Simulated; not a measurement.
System: SrHfN2, space group P3m1 (No. 156), 4 atoms in the cell, relaxed with r2SCAN; a = 3.683 Å, c = 6.212 Å (hexagonal axes). Starting point: PBE, built-in PAW set, no spin polarisation, no spin-orbit coupling, 6×6×2 k mesh, 420 eV cutoff, fixed occupations. Many-body step: G0W0 with empty bands 217, screening cutoff 120 eV and frequency treatment contour deformation.

In PBE the smallest gap over these k points is 1.56 eV, with direct gaps of 2.11 eV at H, 2.44 eV at K and 2.57 eV at Γ.

### What does G0W0 give?

Over the k points that were corrected, the smallest gap goes from 1.56 eV in PBE (H to Γ) to 2.10 eV in G0W0 (H to Γ), a change of +0.54 eV (+34 %). Counted from the valence top, the lowest empty level moves by +0.91 eV at H, +0.90 eV at K and +0.54 eV at Γ; over the 13 points that were corrected the shifts run from +0.54 to +0.91 eV: a spread of 0.37 eV on a mean of 0.70 eV, so one scissor shift doesn't describe this level. Only two empty levels a point were corrected, so a higher one could drop under them. The top filled level also moves against the valence top, by −0.09 eV at L. The quasiparticle weight (renormalisation factor) lies between 0.72 and 0.80 for the top filled and first empty levels.

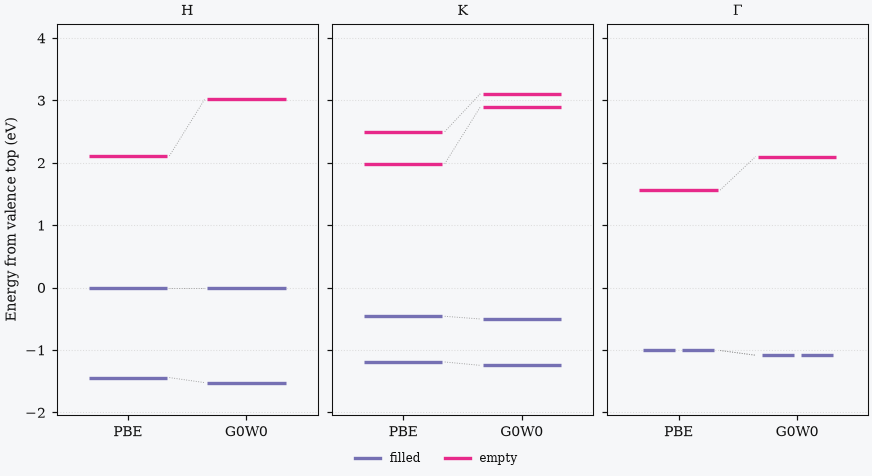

Levels at H, K and Γ in PBE and in G0W0, each set counted from its own valence top. Degenerate partners of corrected states are drawn at the same energy.

| k point | PBE direct gap (eV) | G0W0 direct gap (eV) |
| --- | --- | --- |
| H | 2.11 | 3.02 |
| K | 2.44 | 3.40 |
| Γ | 2.57 | 3.18 |

The k mesh is coarse (spacing up to 0.51 Å⁻¹), so the values aren't converged. Spin-orbit coupling is left out, which matters for Hf. The cell was built by a generator and needn't be a form met in nature. Bands, cutoffs and mesh are finite, so these values aren't at the basis limit.

Time and hardware: the run behind this (4 atoms in its input) needed 2.9 min of wall time on 2 threads of Arm Neoverse V1, with a peak memory of 0.67 GiB. Command: `dft run input.yaml --threads 2 --pin off --max-ram 2211MiB --backend cpu --events-out ev --progress --plain --runs-dir out`. The host was shared, and the program was a development build.
